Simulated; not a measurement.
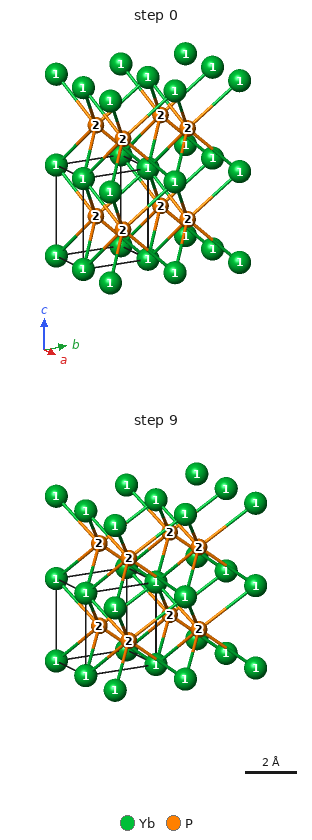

The structure of crystalline YbP (built on the WC type) before (top) and after (bottom) a relaxation, at one scale.

A ball-and-stick model of the cell of the calculation, repeated 2 × 2 × 2 with one cell outlined, seen slightly off an axis.

All numbers below come from DFT PBE, scalar-relativistic, plane waves, PAW.

The input:
```yaml
crystal:
  lattice:
    - [3.7410118786, 0.0, 0.0]
    - [-1.8705059393, 3.2398113227, 0.0]
    - [0.0, 0.0, 3.6510422483]
  atoms:
    - { symbol: Yb, position: [0.0, 0.0, 0.0], spin: 1.0 }
    - { symbol: P, position: [0.6666666667, 0.3333333333, 0.5] }
basis:
  ecutwfc: 420
  ecutrho_ratio: 4
kpoints:
  mp_grid: { grid: [10, 10, 10] }
hamiltonian:
  xc: pbe
scf:
  occupations: { method: gaussian, width: 0.05 }
output:
  forces: true
  stress: true
  eigenvalues: true
  populations: true
magnetization:
  spin_polarized: true
relax:
  f_tol: 0.01
  max_steps: 60
  cell: { stress_tol: 0.04 }
```

Run as
```bash
dft run input.yaml --threads 2 --pin off --max-ram 2662MiB --backend cpu --events-out ev --progress --plain --runs-dir out
```

Describe what moved and what it gained.

The atoms keep their places relative to the cell (all moves are under 0.005 Å). The drawn cell changes as follows: a = b 3.741 → 4.068 Å (+8.7 %), c 3.651 → 3.309 Å (−9.4 %); the volume changes by +7.2 %. Among the contacts that change: Yb1–Yb1 3.651 → 3.309 Å, Yb1–P2 2.828 → 2.873 Å. Bond angles that change, for instance: P2–Yb1–P2 80.4° → 70.3°, Yb1–P2–Yb1 80.4° → 70.3°, Yb1–P2–Yb1 82.8° → 90.1°. The space group stays P-6m2 (No. 187). Over 7 accepted moves (9 points after the start) the energy falls by 59.0 meV per atom. All forces vanish by symmetry, so only the cell relaxes. Pressure: 2.60 GPa at the start and 0.00 GPa at the end. The SCF was repeated twice at an unchanged geometry on a basis and grid sized afresh for the cell, which shifted the energy by 0.9 meV per atom at most. The program noted that the starting moments weren't kept. The run may lie on a higher electronic state than the lowest, so the end point isn't shown to be the ground-state structure.

Limits of the set-up: 4f states are treated without a Hubbard U.

The PBE cell relaxation behind this (2 atoms in its input) took 2.5 min of wall time on 2 threads of Arm Neoverse V2, with a peak memory of 0.48 GiB. The host was shared, and the program was a development build.
